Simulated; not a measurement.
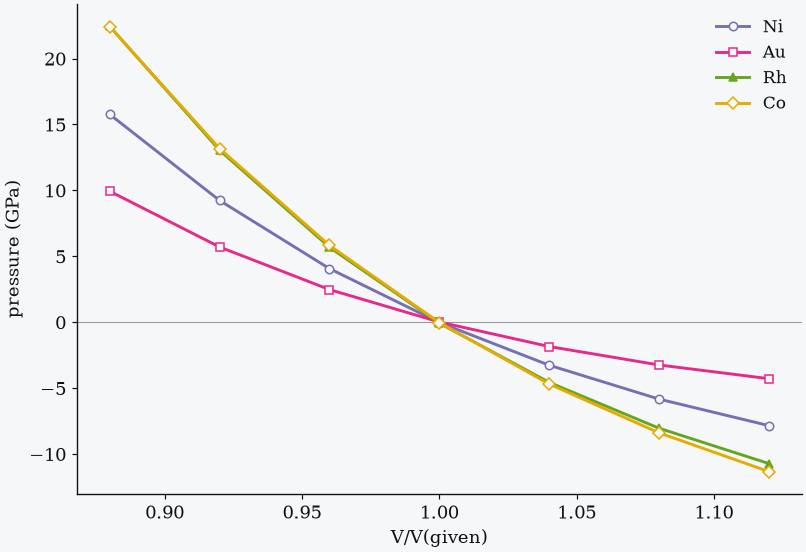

The picture above shows the pressure against V/V(given), with one curve for each element, for Au, Co, Ni and Rh (all in space group Fd-3m (No. 227)).

Computed with an electronic-structure code: plane-wave DFT, scalar-relativistic PAW made under PBE with cores redone for the functional, no dispersion; the given relaxed cell is scaled uniformly, energy at zero smearing counts from the unscaled cell, pressure at the given Fermi-Dirac smearing is positive in compression. Level: PBE, no spin polarisation.

- wave cutoff: 420 eV
- smearing width: 0.1 eV

Settings that differ: Ni: k mesh 12×12×12; Au: k mesh 10×10×10; Rh: k mesh 11×11×11; Co: k mesh 12×12×12; V(given) differs: Ni 16.55 Å³/atom, Au 29.22 Å³/atom, Rh 20.99 Å³/atom, Co 14.93 Å³/atom.

Order the curves by fitted bulk modulus, smallest first.

Answer. Au 53, Ni 92, Rh 130, Co 133 GPa.

For Ni: how does the pressure vary with V/V(given)?

Answer. It falls from 15.76 GPa at V/V(given) 0.88 to −7.85 GPa at 1.12, and changes sign near 1.00.

For Au: what does the pressure do across the range?

Answer. It falls from 9.93 GPa at V/V(given) 0.88 to −4.29 GPa at 1.12, and changes sign near 1.00.

For Rh: how does the pressure vary with V/V(given)?

Answer. It falls from 22.44 GPa at V/V(given) 0.88 to −10.73 GPa at 1.12, and changes sign near 1.00.

For Co: what does the pressure do across the range?

Answer. It falls from 22.42 GPa at V/V(given) 0.88 to −11.34 GPa at 1.12, and changes sign near 1.00.

Limits of the calculation: held non-magnetic: a magnetic state may lie lower (Ni, Co).

Run times: 28 timed runs behind this (PBE equation of state; inputs of 2 atoms) took 2.5 to 8.5 s of wall time each (median 4.5 s), on one thread of Intel Xeon Platinum 8259CL (Skylake/Cascade Lake). Launch command: `dft run input.yaml --threads 1 --pin off --max-ram 3584MiB --backend cpu --events-out ev --progress --plain --runs-dir out`. The hosts were shared, so the times are rough. The program was a development build.
